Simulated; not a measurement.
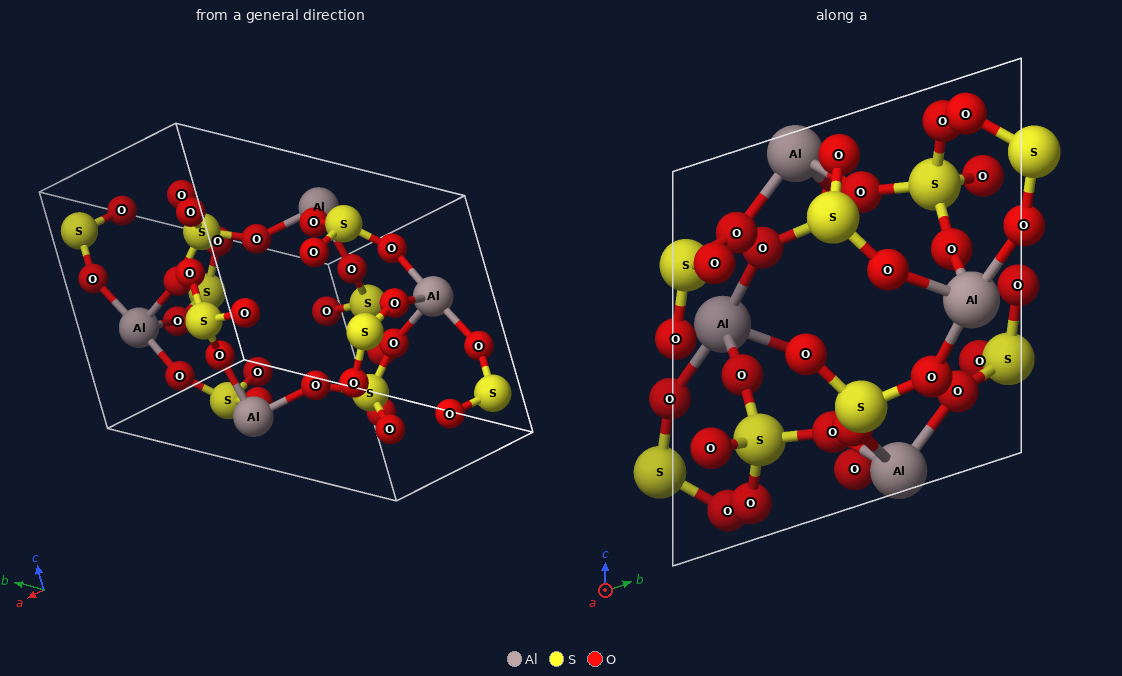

We look at a ball-and-stick model of the crystal from a general direction and along the a axis. The wireframe shows the unit cell.

Cell dimensions are a = 7.923 Å, b = 7.923 Å, c = 8.382 Å, α = 61.79°, β = 61.79°, γ = 60.00°.

The bonds drawn are Al–O up to 2.34 Å, O–S up to 1.98 Å (cut-off distances).

The composition is Al₂S₃O₁₂.

> Lattice type?

Rhombohedral (trigonal R) lattice; the crystal system is trigonal.

> What lies around O?

One Al and one S in a bent arrangement (about 1.9 Å to Al, 1.5 Å to S).

> In how many dimensions do the bonds extend?

The bonds build a three-dimensional framework.

It derives from a structure as deposited in the Crystallography Open Database. The cell was then strained or its atoms displaced on purpose. A calculation with the program used it as input.

At this level of theory the cell isn't at rest (compressed, at 12 GPa and force components up to 0.8 eV/Å), so its distances can differ from those at equilibrium, the more so the softer the solid.

Run time: the run behind this (34 atoms in its input) took 96 s of wall time on one thread of Arm Neoverse V1. Command: `dft run input.yaml --threads 1 --pin off --max-ram 3072MiB --backend cpu --events-out ev --progress --plain --runs-dir out`. The host was shared, so the time is rough. The program was a development build.
